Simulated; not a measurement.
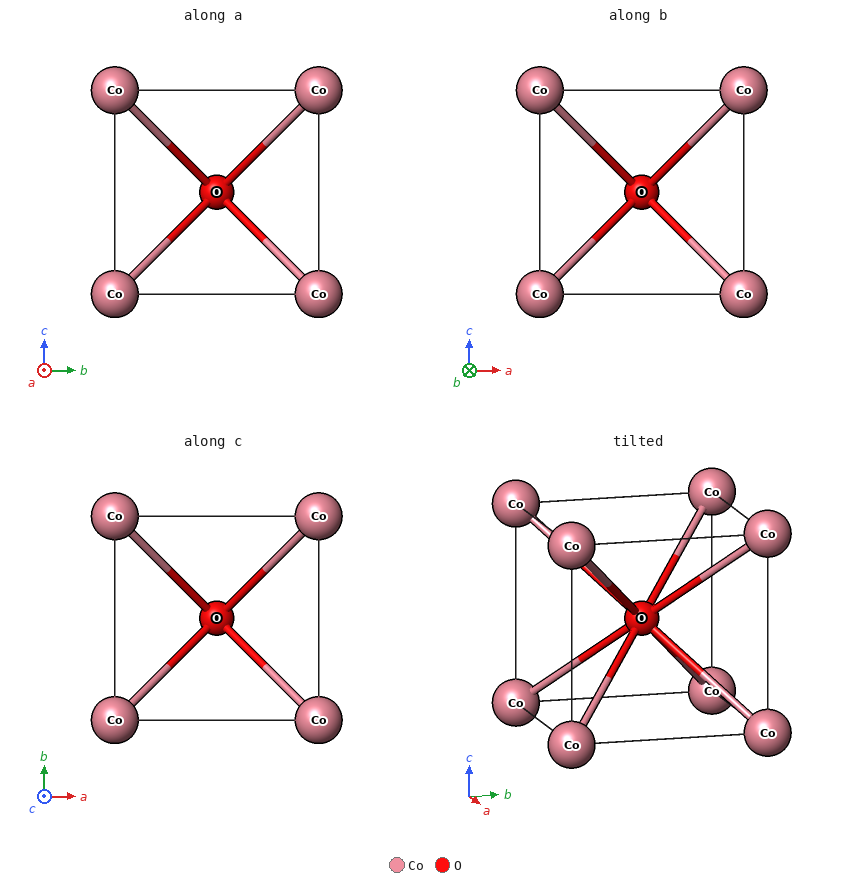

Crystal structure, ball-and-stick style, seen along the a axis, along the b axis, along the c axis and slightly off an axis. Atoms at the boundary of the conventional unit cell (the box) are drawn once for each face, edge or corner they touch.

Lattice parameters: a = 2.5959 Å, b = 2.5959 Å, c = 2.5959 Å, α = 90.000°, β = 90.000°, γ = 90.000°.

> Record the structure as a CIF with its space group and independent sites.

```cif
data_structure
_symmetry_space_group_name_H-M 'P m -3 m'
_symmetry_Int_Tables_number 221
_cell_length_a 2.5959
_cell_length_b 2.5959
_cell_length_c 2.5959
_cell_angle_alpha 90.000
_cell_angle_beta 90.000
_cell_angle_gamma 90.000
_cell_volume 17.49
loop_
_atom_site_label
_atom_site_type_symbol
_atom_site_symmetry_multiplicity
_atom_site_Wyckoff_symbol
_atom_site_fract_x
_atom_site_fract_y
_atom_site_fract_z
_atom_site_occupancy
Co1 Co 1 a 0.0000 0.0000 0.0000 1
O1 O 1 b 0.5000 0.5000 0.5000 1
```

It goes back to a structure type filled with these elements by a generator (whether the compound takes this form wasn't checked). Earlier steps of the study, as a rule a relaxation of our own, may have changed the cell and positions, so they can lie some per cent off the listed ones. A calculation with the program used it as input.

At this level of theory the run's own cell isn't at rest (compressed, at 9 GPa), so its distances can differ from those at equilibrium, the more so the softer the solid.

Cost: the r2SCAN+U single point behind this (2 atoms in its input) took 5.7 s of wall time on one thread of AMD EPYC 9R45 (Zen 5), with a peak memory of 0.56 GiB. The command was `dft run input.yaml --threads 1 --pin off --max-ram 2560MiB --backend cpu --events-out ev --progress --plain --runs-dir out`. The host was shared, and the program was a development build.
